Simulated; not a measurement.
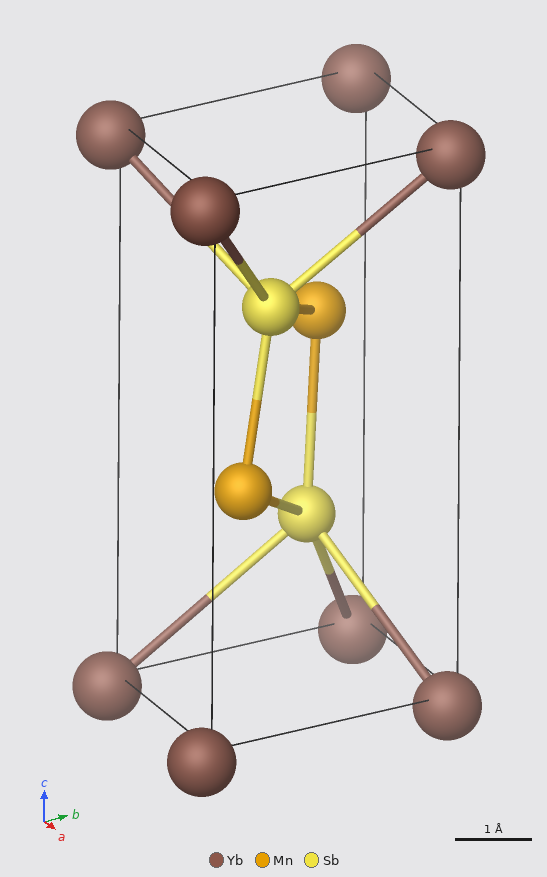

This ball-and-stick model is shown slightly off an axis. Thin lines show the simulation cell, with boundary atoms drawn in all their periodic places.

```xyz
5
Lattice="4.5557 0.0109 0.0512 -2.2684 4.0214 -0.0295 0.0842 -0.0075 7.5364" Properties=species:S:1:pos:R:3 pbc="T T T"
Yb    2.3684    3.8881    7.4003
Mn    0.0484    2.7155    4.7974
Mn    2.2299    1.0916    2.9569
Sb    0.0599    2.5805    2.0373
Sb    2.2182    1.4628    5.4432
```

Calculation details: DFT, PAW plane waves, PBE; wavefunction cutoff 420 eV, a 5×5×3 mesh of k-points, Fermi-Dirac smearing of 0.1 eV, collinear spins.

Question: How large are the site moments, and how do they order?

Answer: In the lowest state found: antiferromagnetic (within this cell). Site moments: 1 Mn +3.7 μB and 1 Mn −3.7 μB. The net spin moment of the whole cell is 0.0 μB.

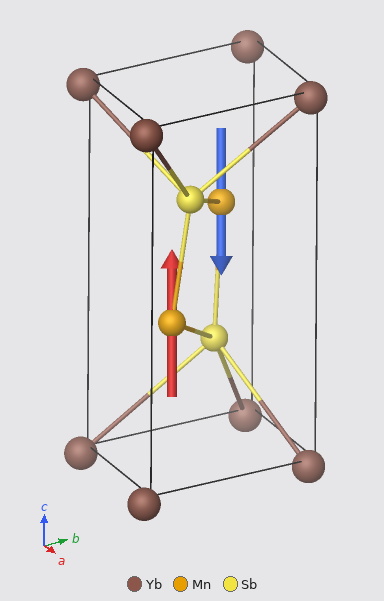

Arrows are the site magnetic moments above 0.25 μB; longer means larger, and red and blue are up and down (without spin-orbit coupling the axis itself is arbitrary).

The picture shows a known structure type with the cell strained and the atoms shaken on purpose; the geometry isn't optimised. It went into a calculation with the program.

At this level of theory the cell isn't at rest (force components up to 1.6 eV/Å), so its distances can differ from those at equilibrium, the more so the softer the solid, and its magnetic state may change on relaxation.

Timing: the run behind this (5 atoms in its input) took 2.7 min of wall time on one thread (processor not recorded). The program was a development build.
